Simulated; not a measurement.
# Geometry relaxation of GeSe2 (part 1 of 4)

- system: GeSe2 (15 atoms in the cell)
- method: DFT PBE, scalar-relativistic, plane waves, PAW, spin-polarised

It belongs to a series of runs on one base structure; here: zigzag ribbon, 5 formula units a period, edge spins opposed. Figures and captions count atoms from 1; the log counts them from 0 in places.

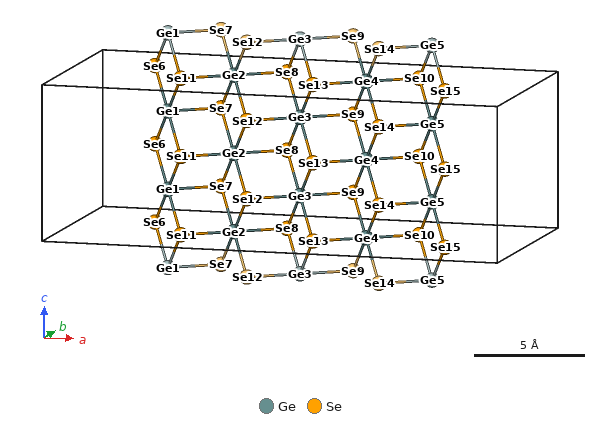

The starting structure (ball-and-stick view of the 2 repeat of the cell, with the vacuum cut short, seen slightly off an axis; neighbours outside the cell are drawn fainter; atoms are numbered from 1 in the order of the input). An atom can appear more than once, as a periodic image.

**The input**
```yaml
crystal:
  lattice:
    - [23.7, 0.0, 0.0]
    - [0.0, 12.3, 0.0]
    - [0.0, 0.0, 3.6271151417]
  atoms:
    - { symbol: Ge, position: [0.2349220375, 0.5, 0.5] }
    - { symbol: Ge, position: [0.3674610188, 0.5, 0.0] }
    - { symbol: Ge, position: [0.5, 0.5, 0.5] }
    - { symbol: Ge, position: [0.6325389812, 0.5, 0.0] }
    - { symbol: Ge, position: [0.7650779625, 0.5, 0.5] }
    - { symbol: Se, position: [0.1907423771, 0.6233561185, 1.0], spin: 1.0 }
    - { symbol: Se, position: [0.3232813584, 0.6233561185, 0.5] }
    - { symbol: Se, position: [0.4558203396, 0.6233561185, 1.0] }
    - { symbol: Se, position: [0.5883593208, 0.6233561185, 0.5] }
    - { symbol: Se, position: [0.7208983021, 0.6233561185, 0.0] }
    - { symbol: Se, position: [0.2791016979, 0.3766438815, 1.0] }
    - { symbol: Se, position: [0.4116406792, 0.3766438815, 0.5] }
    - { symbol: Se, position: [0.5441796604, 0.3766438815, 0.0] }
    - { symbol: Se, position: [0.6767186416, 0.3766438815, 0.5] }
    - { symbol: Se, position: [0.8092576229, 0.3766438815, 0.0], spin: -1.0 }
basis:
  ecutwfc: 420
kpoints:
  mp_grid: { grid: [1, 1, 25] }
hamiltonian:
  xc: pbe
scf:
  occupations: { method: gaussian, width: 0.05 }
  lower_state_search: "off"
output:
  forces: true
  stress: true
  eigenvalues: true
  populations: true
  write_density: true
  write_potential: true
  elf: true
  volumetric_format: npy
magnetization:
  spin_polarized: true
relax:
  adjacent_minimum: "off"
  f_tol: 0.02
  max_steps: 45
  cell: { fix: [a, b, alpha, beta, gamma], stress_tol: 0.03 }
```

Launch command:
```bash
dft run input.yaml --threads 4 --pin off --max-ram 11264MiB --backend cpu --events-out ev --progress --plain --runs-dir out
```

**The program's output**
```
Engine: dft, x86_64-unknown-linux-gnu
Pseudopotentials: kind: paw
Pseudopotential: Ge, paw, valence charge 14, recommended cutoff 420 eV (normal), Ge.paw
Pseudopotential: Se, paw, valence charge 16, recommended cutoff 420 eV (normal), Se.paw
Functional definition: PBE
  parameter kappa = 0.804
  parameter beta = 0.06672455060314922
  exchange = pbe_x(kappa = kappa, mu = beta*pi^2/3)
  correlation = pbe_c(beta = beta)
Crystal: 15 atoms, lattice volume = 1057.340 Å³
Basis set: ecut = 420 eV, 20615 PW (Γ), exchange–correlation on 320×180×50 points (8 copies of the dense FFT grid, shifted against one another)
Bands: 140, of which v1, the nominal top of the filled ones, is band 115 counted from 1 (114 counted from 0)
Symmetry: 2 space group operations
Space group: Pm (ITA 6), of the structure as read, at distance tolerance 1.0e-4 Å
Magnetic group: BNS 10.44 (UNI 51), of the structure as read, at distance tolerance 1.0e-4 Å
k-points: 13 of 25
Non-local potential: Ge, projectors of the file, l = 0: 2, l = 1: 2, l = 2: 3, l = 3: 1
Non-local potential: Se, projectors of the file, l = 0: 2, l = 1: 2, l = 2: 3, l = 3: 1
PAW form: soft (Blöchl's): semilocal exchange-correlation on the pseudo side does not see the compensation charge
PAW one-centre angular grid: Ge, 590 points (default); XC on 64 Gauss nodes
PAW one-centre angular grid: Se, 590 points (default); XC on 64 Gauss nodes
Initial density: superposition of atomic densities (neutral atoms: chi_scale 0, normalization atom)
Starting moments: Σ|m| = 2 μB on 2 of 15 sites
Starting magnetic order: antiferromagnet; an inversion exchanges its spin sublattices: spin-degenerate at every k-point
Initial wavefunctions: pseudopotential atomic-orbital guess
Functional: x = pbe(κ = 0.804, μ = 0.2195149727645171), c = pbe(β = 0.06672455060314922)
iter 1 solved again at ethr=1.90e-3 eV; its pass at ethr=3.10e-3 eV (dr2=4.37e0 eV) is discarded
SCF iter   1: F=—  HF=-76166.955574 eV  |F-HF|=—  |Δ(HF+E_count)|=         —  Δρ=1.93e-2 (↑1.93e-2 ↓1.93e-2)  dr2=4.36e0  dr2_m=2.86e0  M=-0.000 μB ∫|m|=0.289 μB  β_m=0.30  ethr=1.90e-3  ⟨swp⟩=4.3  Hψ=19864  notcnv=0
preconditioner: auto → Resta (q_TF=auto, 2.116 Å⁻¹)  ε∞=2.1  [insulator: Δε(μ)=0.088 eV  Ē_g=9.850 eV  σ=0.050 eV  W_gap=0.61  n_scr=176 (ndim 8)  ℏωp=10.2 eV  f_vac=0.630  D(μ)=2.69/eV (n_scr^D=10)  ε∞_Penn≈2.1  vacuum switching on, ρ_ref=7.0e-3 e/Å³]
spin=Collinear: Resta preconditioning applied to the charge; magnetization (m = ρ↑ − ρ↓) channel mixes plain (no charge-response kernel on spin).
SCF iter   2: F=—  HF=-76166.398083 eV  |F-HF|=—  |Δ(HF+E_count)|=   5.57e-1  Δρ=1.33e-2 (↑1.33e-2 ↓1.33e-2)  dr2=1.36e0  dr2_m=1.40e0  M=0.000 μB ∫|m|=0.425 μB  β_m=0.30  ethr=1.90e-3  ⟨swp⟩=3.0  Hψ=4579  notcnv=0  defer=120
preconditioner: auto → LDOS  [metal: Δε(μ)=0.056 eV  Ē_g=9.751 eV  σ=0.050 eV  W_gap=0.46  n_scr=176 (ndim 8)  ℏωp=10.2 eV  f_vac=0.632  D(μ)=8.79/eV (n_scr^D=36)]
spin=Collinear: LDOS preconditioning applied to the charge; magnetization (m = ρ↑ − ρ↓) channel mixes plain (no charge-response kernel on spin).
SCF iter   3: F=—  HF=-76166.330329 eV  |F-HF|=—  |Δ(HF+E_count)|=   6.78e-2  Δρ=9.17e-3 (↑9.17e-3 ↓9.17e-3)  dr2=5.81e-1  dr2_m=6.89e-1  M=0.000 μB ∫|m|=0.415 μB  β_m=0.30  ethr=5.92e-4  ⟨swp⟩=2.0  Hψ=4118  notcnv=0  defer=512
SCF iter   4: F=—  HF=-76166.325565 eV  |F-HF|=—  |Δ(HF+E_count)|=   4.76e-3  Δρ=6.01e-3 (↑6.01e-3 ↓6.01e-3)  dr2=8.90e-2  dr2_m=3.40e-1  M=0.000 μB ∫|m|=0.381 μB  β_m=0.30  ethr=2.53e-4  ⟨swp⟩=2.0  Hψ=4120  notcnv=0  defer=512
SCF iter   5: F=—  HF=-76166.347663 eV  |F-HF|=—  |Δ(HF+E_count)|=   2.21e-2  Δρ=4.17e-3 (↑4.17e-3 ↓4.17e-3)  dr2=2.40e-2  dr2_m=1.68e-1  M=0.000 μB ∫|m|=0.343 μB  β_m=0.30  ethr=3.87e-5  ⟨swp⟩=2.0  Hψ=3996  notcnv=0  defer=512
SCF iter   6: F=—  HF=-76166.357977 eV  |F-HF|=—  |Δ(HF+E_count)|=   1.03e-2  Δρ=2.94e-3 (↑2.94e-3 ↓2.94e-3)  dr2=8.92e-3  dr2_m=8.33e-2  M=0.000 μB ∫|m|=0.304 μB  β_m=0.30  ethr=1.04e-5  ⟨swp⟩=2.0  Hψ=3616  notcnv=0  defer=512
SCF iter   7: F=—  HF=-76166.363316 eV  |F-HF|=—  |Δ(HF+E_count)|=   5.34e-3  Δρ=2.07e-3 (↑2.07e-3 ↓2.07e-3)  dr2=1.68e-3  dr2_m=4.14e-2  M=0.000 μB ∫|m|=0.279 μB  β_m=0.30  ethr=3.88e-6  ⟨swp⟩=2.0  Hψ=3964  notcnv=0  defer=512
SCF iter   8: F=—  HF=-76166.366313 eV  |F-HF|=—  |Δ(HF+E_count)|=   3.00e-3  Δρ=1.46e-3 (↑1.46e-3 ↓1.46e-3)  dr2=3.31e-4  dr2_m=2.07e-2  M=0.000 μB ∫|m|=0.252 μB  β_m=0.30  ethr=7.32e-7  ⟨swp⟩=2.0  Hψ=3940  notcnv=0  defer=512
Mixer restart at iter 8: flushing history
spin-set hold released at iteration 8 (site moments contracting): the magnetisation degrees of freedom join the quasi-Newton model from the next iteration; the mixer history was flushed
SCF iter   9: F=—  HF=-76166.368074 eV  |F-HF|=—  |Δ(HF+E_count)|=   1.76e-3  Δρ=1.04e-3 (↑1.04e-3 ↓1.04e-3)  dr2=1.88e-4  dr2_m=1.04e-2  M=0.000 μB ∫|m|=0.229 μB  β_m=0.65  ethr=1.44e-7  ⟨swp⟩=2.0  Hψ=3964  notcnv=0  defer=512
SCF iter  10: F=—  HF=-76166.370729 eV  |F-HF|=—  |Δ(HF+E_count)|=   2.66e-3  Δρ=1.28e-4 (↑1.28e-4 ↓1.28e-4)  dr2=1.76e-5  dr2_m=1.56e-4  M=0.000 μB ∫|m|=0.144 μB  β_m=0.82  ethr=8.16e-8  ⟨swp⟩=3.0  Hψ=5804  notcnv=0  defer=512
SCF iter  11: F=—  HF=-76166.370983 eV  |F-HF|=—  |Δ(HF+E_count)|=   2.54e-4  Δρ=8.35e-5 (↑8.35e-5 ↓8.35e-5)  dr2=1.78e-5  dr2_m=6.58e-5  M=0.000 μB ∫|m|=0.106 μB  β_m=0.91  ethr=7.67e-9  ⟨swp⟩=3.0  Hψ=7448  notcnv=0  defer=512
SCF iter  12: F=—  HF=-76166.371217 eV  |F-HF|=—  |Δ(HF+E_count)|=   2.34e-4  Δρ=4.64e-5 (↑4.64e-5 ↓4.64e-5)  dr2=2.91e-5  dr2_m=1.64e-5  M=0.000 μB ∫|m|=0.060 μB  β_m=0.81  ethr=7.67e-9  ⟨swp⟩=3.0  Hψ=6938  notcnv=0  defer=512
SCF iter  13: F=—  HF=-76166.371271 eV  |F-HF|=—  |Δ(HF+E_count)|=   5.38e-5  Δρ=2.25e-5 (↑2.25e-5 ↓2.25e-5)  dr2=3.54e-6  dr2_m=4.76e-6  M=0.000 μB ∫|m|=0.031 μB  β_m=0.90  ethr=7.67e-9  ⟨swp⟩=3.0  Hψ=6486  notcnv=0  defer=512
SCF iter  14: F=—  HF=-76166.371294 eV  |F-HF|=—  |Δ(HF+E_count)|=   2.29e-5  Δρ=1.34e-5 (↑1.34e-5 ↓1.34e-5)  dr2=4.51e-6  dr2_m=1.42e-6  M=0.000 μB ∫|m|=0.016 μB  β_m=0.87  ethr=1.54e-9  ⟨swp⟩=3.0  Hψ=6956  notcnv=0  defer=512
SCF iter  15: F=—  HF=-76166.371301 eV  |F-HF|=—  |Δ(HF+E_count)|=   7.31e-6  Δρ=4.12e-6 (↑4.12e-6 ↓4.12e-6)  dr2=1.29e-7  dr2_m=1.55e-7  M=0.000 μB ∫|m|=0.003 μB  β_m=0.94  ethr=1.54e-9  ⟨swp⟩=3.0  Hψ=6694  notcnv=0  defer=512
iter 16 did not close the SCF: its close was put off for a magnetic moment that had not settled (scf_convergence_deferred on its scf_iter line)
SCF iter  16: F=-76166.371301 eV  HF=-76166.371301 eV  |F-HF|=4.51e-8  |Δ(HF+E_count)|=   5.12e-7  Δρ=1.36e-6 (↑1.35e-6 ↓1.36e-6)  dr2=6.94e-8  dr2_m=1.08e-8  M=0.000 μB ∫|m|=0.001 μB  β_m=0.84  ethr=4.35e-11  ⟨swp⟩=20.6  Hψ=28550  notcnv=0
iter 17 did not close the SCF: its close was put off for a magnetic moment that had not settled (scf_convergence_deferred on its scf_iter line)
SCF iter  17: F=-76166.371301 eV  HF=-76166.371301 eV  |F-HF|=5.44e-9  |Δ(HF+E_count)|=   2.19e-8  Δρ=4.03e-7 (↑4.03e-7 ↓4.03e-7)  dr2=8.27e-9  dr2_m=1.24e-9  M=0.000 μB ∫|m|=0.000 μB  β_m=0.86  ethr=3.02e-11  ⟨swp⟩=7.8  Hψ=22230  notcnv=0
SCF iter  18: F=-76166.371301 eV  HF=-76166.371301 eV  |F-HF|=2.55e-9  |Δ(HF+E_count)|=   4.44e-9  Δρ=1.57e-7 (↑1.57e-7 ↓1.57e-7)  dr2=2.64e-9  dr2_m=1.12e-10  M=0.000 μB ∫|m|=0.000 μB  ethr=3.60e-12  ⟨swp⟩=6.4  Hψ=20008  notcnv=0
WARN: the starting moments were not kept: the SCF closed with an absolute magnetisation of 1.2e-4 μB, where they sum to 2 μB in size (2 sites). That is at most 0.1 of that sum. Measured as dr2_m measures the in/out step, that magnetisation stands 6.8e-10 eV from none, at or under the dr2_threshold of 1.0e-7 eV: it is no larger than a step whose dr2_m would equal this threshold. The system may hold no moment; this SCF shows only that its start led to no more than that. To try another start: raise the starting moments (crystal.atoms[].spin, magnetization.per_species, magnetization.initial_magnetization, or on a non-collinear deck that types none of these the spinor_matrix: blocks that start its atoms; where the total moment is fixed, keep their sum and leave initial_magnetization as it is; typed ones take the place of any that the run laid by itself, positive ones on a crystal's lanthanoids without a Hubbard term where scf.initial_density.shell_occupations: [] is typed) or, if the notice of its spin-set hold's release reads "site moments contracting" or "site moments show no strong build", lengthen the hold (scf.mixing.spin_hold: { on: { confirm: 4 } }). Each may lead to a state that holds a moment. A second SCF, from the converged charge density, with the starting moments and any scf.initial_density.shell_occupations laid on it anew, would have followed, and was not run: the deck does not ask for one (magnetization.retry_lost_moments is false, the default). To let it run, set magnetization.retry_lost_moments: true and run the deck again, where that key's refused combinations let it; where memory then withholds it, that run's warning says so.
SCF 1 converged in 18 iterations: F = -76166.371301 eV  dr2 = 2.64e-9
  greatest PAW one-centre occupation: 1.000 electrons in one spin orbital (limit 2), on the Se atom at site 13 (counted from 0), in its partial waves of l = 2
relax step   1: F+E_penalty+E_count = -76166.37130144 eV  Δ(F+E_penalty+E_count) = +0.000e0 eV  max|allowed force component| = 1.601e0 eV/Å  Δτ_max = 0.0000 Å  P = -0.436 GPa  Ω = 1057.340 Å³  fix = [a, b, alpha, beta, gamma]  reactions: a -0.260, b -0.455 GPa; gamma -0.313 GPa/rad  (18 SCF iters, dr2 threshold 1.00e-7 eV, accepted)
Crystal: 15 atoms, lattice volume = 1052.816 Å³
Basis set: ecut = 420 eV, 20467 PW (Γ), exchange–correlation on 320×180×50 points (8 copies of the dense FFT grid, shifted against one another)
Initial density: handed on by an earlier stage of this run
Starting moments: Σ|m| = 2 μB on 2 of 15 sites; this step starts from the density that it was given
Initial wavefunctions: those handed on with the density
iter 1 solved again at ethr=1.41e-4 eV; its pass at ethr=3.10e-3 eV (dr2=3.24e-1 eV) is discarded
SCF iter   1: F=—  HF=-76166.755775 eV  |F-HF|=—  |Δ(HF+E_count)|=         —  Δρ=8.64e-3 (↑8.64e-3 ↓8.64e-3)  dr2=3.20e-1  dr2_m=6.65e-1  M=-0.000 μB ∫|m|=0.112 μB  β_m=0.30  ethr=1.41e-4  ⟨swp⟩=4.8  Hψ=14360  notcnv=0
preconditioner: auto → Resta (q_TF=auto, 2.117 Å⁻¹)  ε∞=2.1  [insulator: Δε(μ)=0.141 eV  Ē_g=9.784 eV  σ=0.050 eV  W_gap=0.95  n_scr=176 (ndim 8)  ℏωp=10.2 eV  f_vac=0.641  D(μ)=0.26/eV (n_scr^D=0)  ε∞_Penn≈2.1  vacuum switching on, ρ_ref=6.9e-3 e/Å³]
spin=Collinear: Resta preconditioning applied to the charge; magnetization (m = ρ↑ − ρ↓) channel mixes plain (no charge-response kernel on spin).
SCF iter   2: F=—  HF=-76166.886995 eV  |F-HF|=—  |Δ(HF+E_count)|=   1.31e-1  Δρ=6.14e-3 (↑6.14e-3 ↓6.14e-3)  dr2=9.03e-2  dr2_m=3.37e-1  M=-0.000 μB ∫|m|=0.086 μB  β_m=0.51  ethr=1.39e-4  ⟨swp⟩=3.3  Hψ=5336  notcnv=0
preconditioner: auto → LDOS  [metal: Δε(μ)=0.018 eV  Ē_g=9.781 eV  σ=0.050 eV  W_gap=0.20  n_scr=176 (ndim 8)  ℏωp=10.2 eV  f_vac=0.641  D(μ)=2.02/eV (n_scr^D=10)]
spin=Collinear: LDOS preconditioning applied to the charge; magnetization (m = ρ↑ − ρ↓) channel mixes plain (no charge-response kernel on spin).
SCF iter   3: F=—  HF=-76167.025878 eV  |F-HF|=—  |Δ(HF+E_count)|=   1.39e-1  Δρ=2.53e-3 (↑2.53e-3 ↓2.53e-3)  dr2=1.79e-2  dr2_m=5.82e-2  M=-0.000 μB ∫|m|=0.044 μB  β_m=0.69  ethr=3.93e-5  ⟨swp⟩=2.0  Hψ=5298  notcnv=0  defer=74
SCF iter   4: F=—  HF=-76167.060102 eV  |F-HF|=—  |Δ(HF+E_count)|=   3.42e-2  Δρ=2.41e-4 (↑2.41e-4 ↓2.41e-4)  dr2=7.19e-3  dr2_m=2.34e-4  M=-0.000 μB ∫|m|=0.009 μB  β_m=0.65  ethr=7.78e-6  ⟨swp⟩=2.2  Hψ=7070  notcnv=0  defer=90
SCF iter   5: F=—  HF=-76167.059215 eV  |F-HF|=—  |Δ(HF+E_count)|=   8.87e-4  Δρ=5.93e-5 (↑5.93e-5 ↓5.93e-5)  dr2=2.22e-4  dr2_m=1.63e-5  M=-0.000 μB ∫|m|=0.004 μB  β_m=0.65  ethr=3.13e-6  ⟨swp⟩=2.0  Hψ=5538  notcnv=0  defer=90
SCF iter   6: F=—  HF=-76167.059153 eV  |F-HF|=—  |Δ(HF+E_count)|=   6.19e-5  Δρ=1.99e-5 (↑1.99e-5 ↓1.99e-5)  dr2=2.23e-5  dr2_m=1.98e-6  M=-0.000 μB ∫|m|=0.002 μB  β_m=0.62  ethr=9.63e-8  ⟨swp⟩=2.0  Hψ=5650  notcnv=0  defer=90
iter 7 did not close the SCF: its close was put off for a magnetic moment that had not settled (scf_convergence_deferred on its scf_iter line)
SCF iter   7: F=-76167.059153 eV  HF=-76167.059153 eV  |F-HF|=1.09e-7  |Δ(HF+E_count)|=   5.70e-7  Δρ=7.14e-6 (↑7.14e-6 ↓7.14e-6)  dr2=1.21e-6  dr2_m=3.61e-7  M=-0.000 μB ∫|m|=0.001 μB  β_m=0.64  ethr=6.52e-10  ⟨swp⟩=15.6  Hψ=29430  notcnv=0
iter 8 did not close the SCF: its close was put off for a magnetic moment that had not settled (scf_convergence_deferred on its scf_iter line)
SCF iter   8: F=-76167.059153 eV  HF=-76167.059153 eV  |F-HF|=1.08e-7  |Δ(HF+E_count)|=   7.09e-7  Δρ=2.78e-6 (↑2.78e-6 ↓2.78e-6)  dr2=1.23e-7  dr2_m=6.00e-8  M=-0.000 μB ∫|m|=0.001 μB  β_m=0.65  ethr=5.27e-10  ⟨swp⟩=8.8  Hψ=23524  notcnv=0
iter 9 did not close the SCF: its close was put off for a magnetic moment that had not settled (scf_convergence_deferred on its scf_iter line)
SCF iter   9: F=-76167.059154 eV  HF=-76167.059154 eV  |F-HF|=1.08e-8  |Δ(HF+E_count)|=   1.92e-7  Δρ=9.77e-7 (↑9.77e-7 ↓9.77e-7)  dr2=8.51e-9  dr2_m=8.40e-9  M=-0.000 μB ∫|m|=0.000 μB  β_m=0.72  ethr=5.33e-11  ⟨swp⟩=7.8  Hψ=22130  notcnv=0
SCF iter  10: F=-76167.059154 eV  HF=-76167.059154 eV  |F-HF|=1.08e-9  |Δ(HF+E_count)|=   2.10e-8  Δρ=3.57e-7 (↑3.57e-7 ↓3.57e-7)  dr2=3.05e-9  dr2_m=1.05e-9  M=-0.000 μB ∫|m|=0.000 μB  ethr=3.70e-12  ⟨swp⟩=6.7  Hψ=21164  notcnv=0
the starting moments were not kept: the SCF closed with an absolute magnetisation of 1.0e-4 μB, where they sum to 2 μB in size (2 sites). That is at most 0.1 of that sum. Measured as dr2_m measures the in/out step, that magnetisation stands 2.7e-10 eV from none, at or under the dr2_threshold of 1.5e-6 eV: it is no larger than a step whose dr2_m would equal this threshold.
SCF 2 converged in 10 iterations: F = -76167.059154 eV  dr2 = 3.05e-9
[... from here on the iterations of each SCF are left out, up to the last one ...]
relax step   2: F+E_penalty+E_count = -76167.05915357 eV  Δ(F+E_penalty+E_count) = -6.879e-1 eV  max|allowed force component| = 3.637e-1 eV/Å  Δτ_max = 0.1947 Å  P = -0.109 GPa  Ω = 1052.816 Å³  energy of the carried Pulay correction = +1.699e-4 eV  fix = [a, b, alpha, beta, gamma]  reactions: a +0.178, b -0.285 GPa; gamma +0.037 GPa/rad  (10 SCF iters, dr2 threshold 1.50e-6 eV, accepted)
[... from here on the SCF iterations and repeated set-up lines of each step are left out, up to the last step ...]
SCF 3 converged in 10 iterations: F = -76167.152078 eV  dr2 = 4.33e-9
relax step   3: F+E_penalty+E_count = -76167.15207825 eV  Δ(F+E_penalty+E_count) = -9.292e-2 eV  max|allowed force component| = 4.653e-1 eV/Å  Δτ_max = 0.1903 Å  P = +0.124 GPa  Ω = 1049.331 Å³  energy of the carried Pulay correction = +3.013e-4 eV  fix = [a, b, alpha, beta, gamma]  reactions: a +0.197, b +0.255 GPa; gamma +0.123 GPa/rad  (10 SCF iters, dr2 threshold 1.50e-6 eV, accepted)
SCF 4 converged in 10 iterations: F = -76167.223362 eV  dr2 = 1.40e-9
relax step   4: F+E_penalty+E_count = -76167.22336168 eV  Δ(F+E_penalty+E_count) = -7.128e-2 eV  max|allowed force component| = 1.844e-1 eV/Å  Δτ_max = 0.1744 Å  P = -0.014 GPa  Ω = 1041.530 Å³  energy of the carried Pulay correction = +5.970e-4 eV  fix = [a, b, alpha, beta, gamma]  reactions: a -0.032, b -0.092 GPa; gamma +0.006 GPa/rad  (10 SCF iters, dr2 threshold 1.50e-6 eV, accepted)
SCF 5 converged in 7 iterations: F = -76167.232145 eV  dr2 = 5.35e-8
relax step   5: F+E_penalty+E_count = -76167.23214485 eV  Δ(F+E_penalty+E_count) = -8.783e-3 eV  max|allowed force component| = 2.500e-2 eV/Å  Δτ_max = 0.0231 Å  P = +0.001 GPa  Ω = 1044.350 Å³  energy of the carried Pulay correction = +4.899e-4 eV  fix = [a, b, alpha, beta, gamma]  reactions: a -0.014, b +0.018 GPa; gamma +0.017 GPa/rad  (7 SCF iters, dr2 threshold 1.50e-6 eV, accepted)
SCF 6 converged in 7 iterations: F = -76167.232441 eV  dr2 = 2.93e-9
```

Cost: the PBE cell relaxation behind this (15 atoms in its input) needed 14 min on 4 threads of Intel Xeon 6975P-C (Granite Rapids), with a peak memory of 4.7 GiB. The host was shared, and the program was a development build.
